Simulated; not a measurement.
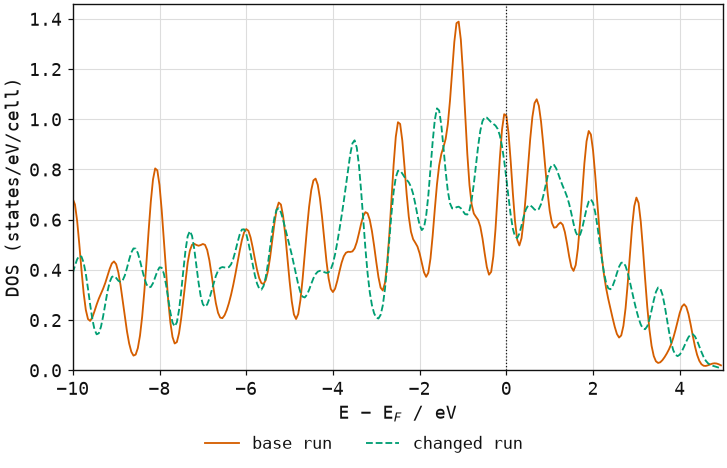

Densities of states of two runs on B, space group Fd-3m, 2 atoms in the cell, each from its own Fermi level, built from the levels of each run's k mesh with Gaussians 0.4 eV wide, which blur the band edges.

Input of the base run:

```
crystal:
  lattice:
    - [0.0, 1.960433, 1.960433]
    - [1.960433, 0.0, 1.960433]
    - [1.960433, 1.960433, 0.0]
  atoms:
    - { symbol: B, position: [0.0, 0.0, 0.0] }
    - { symbol: B, position: [0.25, 0.25, 0.25] }
  symmetry: { tolerance: 0.0003 }
kpoints:
  mp_grid: { grid: [8, 8, 8], shift: [0, 0, 0] }
magnetization:
  spin_polarized: false
scf:
  occupations: { method: methfessel_paxton, width: 0.0203 }
hamiltonian:
  pseudopotentials: { kind: paw }
  xc: r2scan
basis:
  ecutwfc: 500
output:
  forces: true
  stress: true
  eigenvalues: true
```

Command:
```bash
dft run input.yaml --threads 1 --pin off --max-ram 2560MiB --backend cpu --events-out ev --progress --plain --runs-dir out
```

The second run changes kpoints.mp_grid.grid from [8, 8, 8] to [10, 10, 10] and basis.xc_grid from the default to 1.

**What do the changes do to the electronic structure?**

Both runs have no gap on their mesh. The finer mesh has more levels, so its curve is smoother. The free energy rises by 1.9 meV an atom.

On the base run: The structure was built from a prototype or by substitution, so it need not be a known phase.

Of two timed runs behind this (inputs of 2 atoms), the shorter took 0.87 s of wall time and the longer 0.91 s, on one thread of Arm Neoverse V2. The hosts were shared, so the times are rough. The program was a development build.
